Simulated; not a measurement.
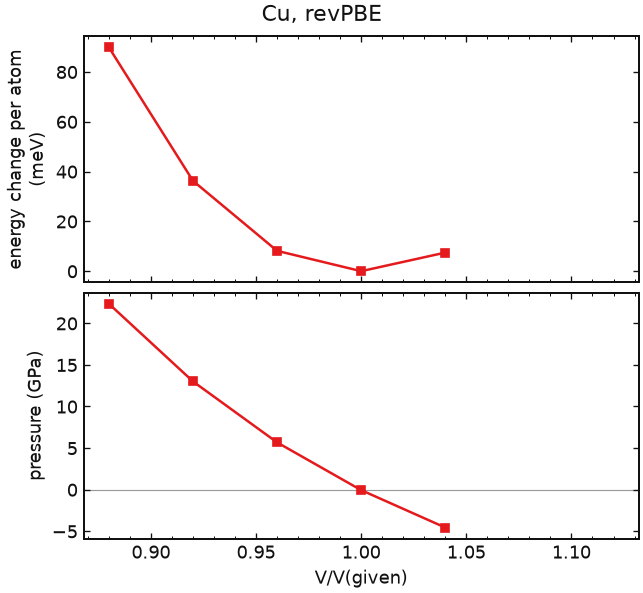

The figure shows the energy change per atom and pressure against V/V(given) for Cu, space group P6_3/mmc (No. 194).

Cell as given: a = 2.588 Å, b = 2.588 Å, c = 4.238 Å, α = 90.00°, β = 90.00°, γ = 120.00°; 2 atoms.

Method: plane-wave DFT, scalar-relativistic PAW made under PBE with cores redone for the functional, no dispersion; the given relaxed cell is scaled uniformly, energy at zero smearing counts from the unscaled cell, pressure at the given Fermi-Dirac smearing is positive in compression. Level: revPBE, no spin polarisation.

wave cutoff 420 eV; smearing width 0.1 eV; k mesh 16×16×9.

V(given) is 12.29 Å³/atom.

The points at V/V(given) 1.08 and 1.12 are left out of the plot. What values does the calculation give there?

| V/V(given) | energy change per atom (meV) | pressure (GPa) |
| --- | --- | --- |
| 1.08 | 27.16 | −8.08 |
| 1.12 | 56.40 | −10.82 |

Timing: 7 timed runs behind this (revPBE equation of state; inputs of 2 atoms) took 1.7 to 3.5 s of wall time each (median 2.7 s), on 2 threads (processor not recorded). The program was a development build.
